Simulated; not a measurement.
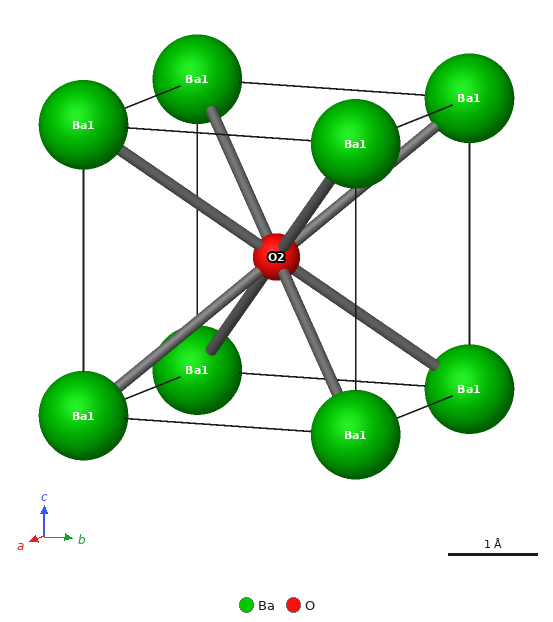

The structure as given in the input (ball-and-stick view of the cell of the calculation, seen slightly off an axis; atoms are numbered from 1 in the order of the input). An atom can appear more than once, as a periodic image.

**Run report: BaO, GW calculation**

- system: BaO (2 atoms in the cell)
- method: G0W0 on PBE, plane waves, norm-conserving pseudopotentials, no spin polarisation

The structure was built on a prototype by a generator. The geometry comes from this level: r2SCAN. Figures and captions count atoms from 1; the log counts them from 0 in places.

Log
```
Engine: dft, x86_64-unknown-linux-gnu
Pseudopotentials: kind: nc
Pseudopotential: Ba, nc, valence charge 10, recommended cutoff 770 eV (normal), Ba.nc.paw
Pseudopotential: O, nc, valence charge 6, recommended cutoff 1240 eV (normal), O.nc.paw
Functional definition: PBE
  parameter kappa = 0.804
  parameter beta = 0.06672455060314922
  exchange = pbe_x(kappa = kappa, mu = beta*pi^2/3)
  correlation = pbe_c(beta = beta)
Crystal: 2 atoms, lattice volume = 36.558 Å³
Basis set: ecut = 1240 eV, 3695 PW (Γ)
Bands: 12, of which v1, the nominal top of the filled ones, is band 8 counted from 1 (7 counted from 0)
Symmetry: 48 space group operations
Space group: Pm-3m (ITA 221), of the structure as read, at distance tolerance 3.3e-5 Å
k-points: 20 of 216
Non-local potential: Ba, projectors of the file, l = 0: 2, l = 1: 2, l = 2: 2, l = 3: 2
Non-local potential: O, projectors of the file, l = 0: 2, l = 1: 2, l = 2: 1
Initial density: superposition of atomic densities (chi_scale 0.1, normalization cell, long waves kept (reshape's long-wave potential 0.00 eV rms))
Initial wavefunctions: pseudopotential atomic-orbital guess
Functional: x = pbe(κ = 0.804, μ = 0.2195149727645171), c = pbe(β = 0.06672455060314922)
SCF iter   1: F=—  HF=-1228.437654 eV  |F-HF|=—  |Δ(HF+E_count)|=         —  Δρ=1.15e-1  dr2=4.19e0  ethr=3.10e-3  ⟨swp⟩=7.4  Hψ=2105  notcnv=0  defer=34
preconditioner: auto → none  [insulator: Δε(μ)=0.091 eV  Ē_g=12.911 eV  n_scr=6 (ndim 8)  ℏωp=23.0 eV  f_vac=0.000  ε∞_Penn≈4.2]
SCF iter   2: F=—  HF=-1228.843170 eV  |F-HF|=—  |Δ(HF+E_count)|=   4.06e-1  Δρ=1.21e-1  dr2=5.03e0  ethr=3.10e-3  ⟨swp⟩=4.2  Hψ=1222  notcnv=0  defer=37
SCF iter   3: F=—  HF=-1227.700137 eV  |F-HF|=—  |Δ(HF+E_count)|=    1.14e0  Δρ=1.76e-2  dr2=1.37e-1  ethr=3.10e-3  ⟨swp⟩=3.0  Hψ=635  notcnv=0  defer=36
SCF iter   4: F=—  HF=-1227.716226 eV  |F-HF|=—  |Δ(HF+E_count)|=   1.61e-2  Δρ=1.37e-2  dr2=9.79e-2  ethr=8.54e-4  ⟨swp⟩=3.2  Hψ=577  notcnv=0  defer=37
SCF iter   5: F=—  HF=-1227.699403 eV  |F-HF|=—  |Δ(HF+E_count)|=   1.68e-2  Δρ=7.18e-3  dr2=2.93e-2  ethr=6.12e-4  ⟨swp⟩=1.1  Hψ=244  notcnv=0  defer=33
SCF iter   6: F=—  HF=-1227.693556 eV  |F-HF|=—  |Δ(HF+E_count)|=   5.85e-3  Δρ=4.89e-4  dr2=1.32e-4  ethr=1.83e-4  ⟨swp⟩=2.6  Hψ=345  notcnv=0  defer=37
SCF iter   7: F=—  HF=-1227.693769 eV  |F-HF|=—  |Δ(HF+E_count)|=   2.13e-4  Δρ=9.57e-5  dr2=1.06e-6  ethr=8.22e-7  ⟨swp⟩=3.2  Hψ=504  notcnv=0  defer=38
SCF iter   8: F=-1227.693769 eV  HF=-1227.693769 eV  |F-HF|=3.20e-8  |Δ(HF+E_count)|=   6.88e-8  Δρ=8.79e-6  dr2=4.07e-8  ethr=6.25e-10  ⟨swp⟩=16.1  Hψ=2824  notcnv=0
SCF 1 converged in 8 iterations: F = -1227.693769 eV  dr2 = 4.07e-8
```

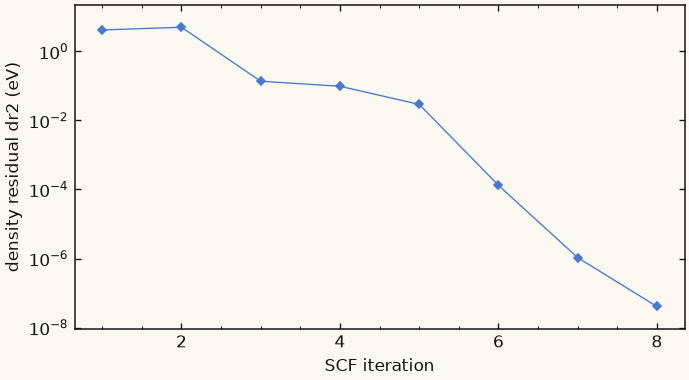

Convergence of the self-consistent field: density residual dr2 against the SCF iteration. The residual falls almost steadily, with no more than small rises.

```
NSCF: frozen V_eff on 20 k-points, pencils in batches of 32, up to order 48
the band table was solved once the SCF had ended and its energy, with any forces and stress, was formed, with the checks that follow a solve (2055 applications of the Hamiltonian). They found nothing against the state; the energy, forces and stress were not computed again (output.eigenvalues in the input reference)
NSCF: frozen V_eff on 20 k-points
G₀W₀ screening: q 1/20
G₀W₀ screening: q 1/20 (q-point 6)
G₀W₀ screening: q 3/20 (q-point 12)
G₀W₀ screening: q 3/20 (q-point 14)
G₀W₀ screening: q 5/20 (q-point 15)
G₀W₀ screening: q 5/20
G₀W₀ screening: q 7/20
G₀W₀ screening: q 7/20 (q-point 8)
G₀W₀ screening: q 9/20
G₀W₀ screening: q 9/20 (q-point 13)
G₀W₀ screening: q 11/20 (q-point 18)
G₀W₀ screening: q 11/20
G₀W₀ screening: q 13/20 (q-point 17)
G₀W₀ screening: q 13/20 (q-point 2)
G₀W₀ screening: q 15/20 (q-point 3)
G₀W₀ screening: q 15/20 (q-point 16)
G₀W₀ screening: q 17/20 (q-point 19)
G₀W₀ screening: q 17/20 (q-point 4)
G₀W₀ screening: q 19/20 (q-point 10)
G₀W₀ screening: q 19/20 (q-point 20)
G₀W₀ self-energy: k 1/9
G₀W₀ self-energy: k 2/9
G₀W₀ self-energy: k 3/9
G₀W₀ self-energy: k 4/9
G₀W₀ self-energy: k 5/9
G₀W₀ self-energy: k 6/9
G₀W₀ self-energy: k 7/9
G₀W₀ self-energy: k 8/9
G₀W₀ self-energy: k 9/9
SCF converged after 8 iterations
Free energy (F): -1227.693769 eV
Harris-Foulkes:  -1227.693769 eV  (|F-HF|=3.20e-8)
Internal energy: -1227.693769 eV  (E = F + TS)
E sigma→0 (E₀):  -1227.693769 eV
Fermi energy:    10.747016 eV
--- Per-component energies (eV) ---
  E_band       = 14.211722
  E_kinetic    = 495.111752
  E_local      = -556.734026  (includes V_loc(G=0)·N_el)
  E_nonlocal   = 27.075264
  E_hartree    = 161.699368
  E_xc         = -308.999354
  E_vxc        = -274.638366  (∫ρ·V_xc dr)
  E_ewald      = -1045.846773
  E_smearing   = -0.000000  (= −TS)
  E_closure    = -0.000000  (closes the sum)
  Σ components = -1227.693769   (vs F -1227.693769, Δ=0.00e0)
--- Band table (eV; the first three rows and the last of 20) ---
  k-point 0: bands = ["-16.0485", "-4.4180", "0.1417", "0.1417", "0.1417", "10.7470", "10.7470", "10.7470", "12.6052", "12.6052", "15.9460", "19.7049"]
  k-point 1: bands = ["-15.9529", "-4.5993", "-0.2421", "0.2305", "0.2305", "10.0411", "10.5746", "10.5746", "12.8131", "13.8366", "17.0441", "19.3074"]
  k-point 2: bands = ["-15.7504", "-5.0488", "-0.7558", "0.4174", "0.4174", "9.0031", "10.2010", "10.2010", "13.3182", "16.1632", "18.3961", "19.1558"]
  k-point 19: bands = ["-14.9439", "-4.1745", "-1.5183", "-1.5183", "-1.5183", "7.9785", "7.9785", "7.9785", "17.8673", "17.8673", "17.8673", "19.9915"]
--- G₀W₀: contour deformation, 7 samples at zero and on the imaginary axis and 2 off it, 216 q-points, 200 empty bands' worth ---
  eigenvalues of the whole cell's RPA ε∞ on this k-mesh (on a slab, of 1 + 4πα/V) = 5.0143, 5.0143, 5.0143; static W/v taken at q = 0 is 0.199429
  bands read: the sum over 208 bands ends inside a degenerate multiplet in 4 slots, whose members it reads at an even weight; the widest, k=19: bands 208 to 210 (counted from 1) at 1/3 each
  gw.qp_kpoints: band_edges: 9 of 20 stored k-points solved, in 1 pass; an edge of the gap read off the rows below is read off those points alone
    valence top: of the k-points left out ik 10 came nearest to being solved in a further pass, in band 7 (counted from 1, as in the quasiparticle table): it holds the edge there only if its correction is more favourable than any solved in that band by at least 0.500 eV; those differ by 0.130 eV
    conduction bottom: of the k-points left out ik 2 came nearest to being solved in a further pass, in band 9 (counted from 1, as in the quasiparticle table): it holds the edge there only if its correction is more favourable than any solved in that band by at least 0.713 eV; those differ by 0.260 eV
    ik  band        ε_KS         Σx   Σc(E_QP)       V_xc       Z   E_QP_lin       E_QP  E_QP is
     0     7     10.7470   -24.9540     4.2592   -20.0219  0.7301    10.0663    10.0742  root
     0     8     10.7470   -24.9540     4.2592   -20.0219  0.7301    10.0663    10.0742  root
     0     9     12.6052    -6.5927    -4.3031   -11.3608  0.8227    13.0726    13.0703  root
     0    10     12.6052    -6.5927    -4.3031   -11.3608  0.8227    13.0726    13.0703  root
     1     7     10.5746   -24.6582     4.2938   -19.6688  0.7287     9.8703     9.8790  root
     1     8     10.5746   -24.6582     4.2938   -19.6688  0.7287     9.8703     9.8790  root
     1     9     12.8131    -6.6165    -4.3673   -11.4722  0.8214    13.3040    13.3014  root
     1    10     13.8366    -7.7332    -4.3907   -12.7156  0.8095    14.4330    14.4284  root
     4     7     10.4761   -24.5115     4.3214   -19.4838  0.7276     9.7606     9.7699  root
     4     8     10.5157   -24.4684     4.1849   -19.5745  0.7321     9.7976     9.8067  root
     4     9     13.5138    -7.3255    -4.3971   -12.2761  0.8137    14.0710    14.0673  root
     4    10     14.4799    -7.6188    -4.6545   -12.9406  0.8059    15.1534    15.1473  root
     7     7     10.2522   -24.2983     4.2219   -19.3355  0.7310     9.5011     9.5114  root
     7     8     10.3177   -24.2291     4.3551   -19.1632  0.7253     9.5973     9.6069  root
     7     9     14.6698    -7.6672    -4.6009   -12.8890  0.8078    15.2962    15.2907  root
     7    10     15.6529    -8.9459    -4.3177   -13.9224  0.8049    16.3171    16.3117  root
     8     7     10.0019   -23.5518     4.1580   -18.6414  0.7299     9.2383     9.2495  root
     8     8     10.3466   -24.2637     4.3467   -19.2153  0.7253     9.6356     9.6449  root
     8     9     14.7837    -7.7912    -4.5811   -12.9839  0.8068    15.4005    15.3952  root
     8    10     15.0107    -8.6988    -4.1487   -13.4377  0.8117    15.6048    15.6009  root
     9     7     10.1333   -24.1476     4.2142   -19.1838  0.7307     9.3729     9.3837  root
     9     8     10.4767   -24.5574     4.3457   -19.5334  0.7256     9.7901     9.7985  root
     9     9     14.1656    -7.9944    -4.0649   -12.5648  0.8199    14.6737    14.6712  root
     9    10     14.6123    -7.0892    -4.6501   -12.3262  0.8142    15.2037    15.1991  root
    11     7      9.6823   -22.9713     4.2985   -17.8889  0.7242     8.8847     8.8985  root
    11     8     10.3736   -24.4089     4.3023   -19.3898  0.7279     9.6473     9.6569  root
    11     9     15.0078    -7.4994    -4.8908   -13.1014  0.8023    15.7268    15.7189  root
    11    10     16.6558    -8.4667    -5.1370   -14.5301  0.7925    17.5965    17.5822  root
    12     7      9.3900   -22.4767     4.3501   -17.3243  0.7202     8.5715     8.5878  root
    12     8     10.4698   -24.5831     4.3112   -19.5706  0.7275     9.7595     9.7685  root
    12     9     15.2393    -7.4874    -4.9891   -13.2012  0.8007    15.9737    15.9640  root
    12    10     16.4519    -8.1188    -4.7125   -13.5545  0.8058    17.1827    17.1751  root
    14     7      9.5419   -23.1880     4.2527   -18.1326  0.7266     8.7248     8.7392  root
    14     8     10.2470   -24.0865     4.2351   -19.1285  0.7290     9.5143     9.5242  root
    14     9     15.4895    -8.9539    -4.2591   -13.8626  0.8061    16.1441    16.1391  root
    14    10     16.0363    -7.7769    -5.0418   -13.5845  0.7968    16.8132    16.8021  root
```

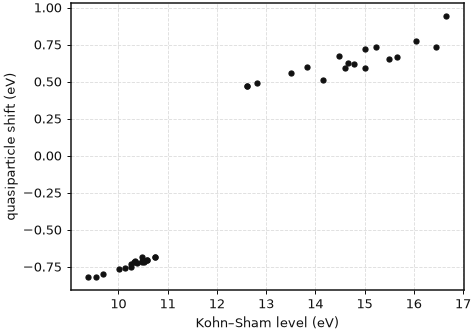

Quasiparticle corrections (linearised) against the Kohn–Sham levels, for the bands and k-points computed. On this mesh the gap goes from 1.86 to 3.00 eV.

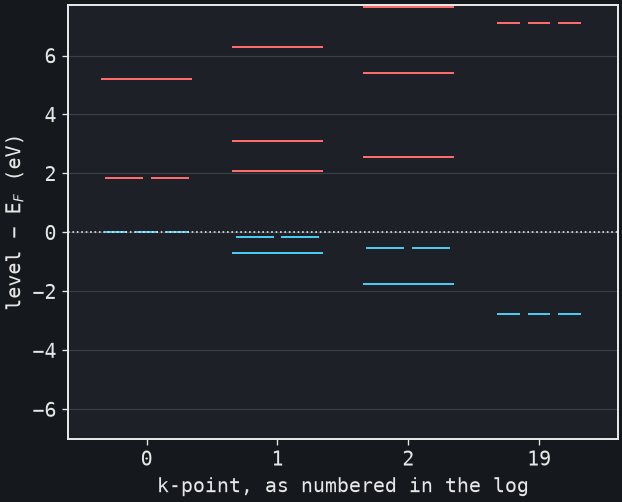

Kohn–Sham levels near the Fermi level (dotted) at the few k-points that the log prints; levels within 0.02 eV of each other stand side by side. Among these points the highest filled and lowest empty levels are 1.86 eV apart, which is the gap on the mesh.

This output came from the following input.

Input file
```yaml
crystal:
  lattice:
    - [3.318907705, 0.0, 0.0]
    - [0.0, 3.318907705, 0.0]
    - [0.0, 0.0, 3.318907705]
  atoms:
    - { symbol: Ba, position: [0.0, 0.0, 0.0] }
    - { symbol: O, position: [0.5, 0.5, 0.5] }
kpoints:
  mp_grid: { grid: [6, 6, 6] }
hamiltonian:
  xc: pbe
  pseudopotentials: { kind: nc }
scf:
  occupations: { method: fixed }
gw:
  n_empty_bands: 200
  ecut_chi: 180
  qp_bands: [v2, c2]
  qp_kpoints: band_edges
  screening: { model: contour_deformation }
```

Results in brief

```tsv
quantity	value
outcome	converged
space group (tolerance 0.01 Å)	Pm-3m (221)
electrons treated	16
free energy	−1227.6938 eV
Fermi energy	10.747 eV
gap on the k-point mesh	1.86 eV
quasiparticle gap on the mesh	3.00 eV
hardware	1 × NVIDIA H100 80GB HBM3, 2 threads of AMD EPYC (Zen 3), 1656 GiB of memory available, shared host
wall time	38 s (CPU time 38 s)
peak memory	1.6 GiB
```

Notes

The GW levels are not extrapolated in basis or mesh.
